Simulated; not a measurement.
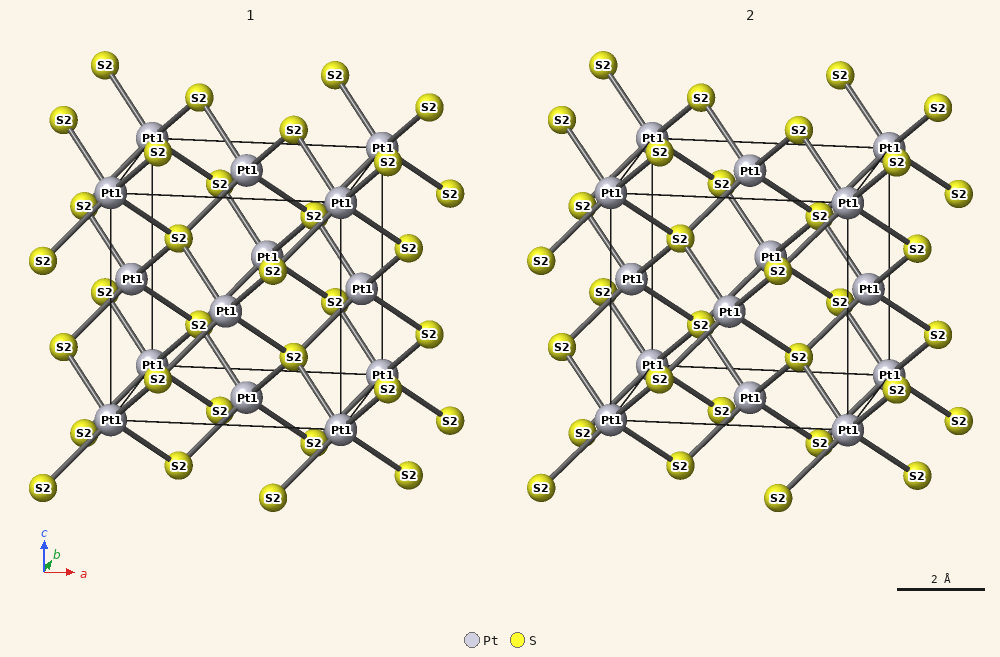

Two geometries of solid PtS (built on the zincblende type): one is the relaxed structure, the other was perturbed away from it. Style: ball-and-stick. Shown: the conventional cell (4 times the calculation's cell), slightly off an axis. Lengths and directions refer to the drawn axes.

These are results of an electronic-structure code, DFT PBE, scalar-relativistic, plane waves, PAW, not measurements. Settings: plane-wave cutoff 420 eV; k-point mesh 10 × 10 × 10; occupations gaussian; smearing width 0.05 eV; collinear spin.

Which is the distorted one, and what does the distortion cost?

Structure 2 is the perturbed one. The cell is strained by +3.0 % along a and none across it (volume +3.0 %), the atoms keeping their fractional coordinates. No relaxation follows. The energy rises by 6.6 meV per atom. The pressure goes from 0.0 to −3.2 GPa. The principal stresses (compression positive) are −3.4 GPa along a and −3.1 GPa across it. All forces vanish by symmetry. Some distances before and after: Pt–S 2.345 → 2.369 Å. The space group (tolerance 0.01 Å) goes from F-43m (No. 216) to I-4m2 (No. 119).

Run times: of two timed runs behind this (PBE single point; inputs of 2 atoms), the shorter took 4.2 s of wall time and the longer 8 s, on 2 threads of Arm Neoverse V2. Launch command: `dft run input.yaml --threads 2 --pin off --max-ram 2662MiB --backend cpu --events-out ev --progress --plain --runs-dir out`. The hosts were shared with other jobs. The program was a development build.
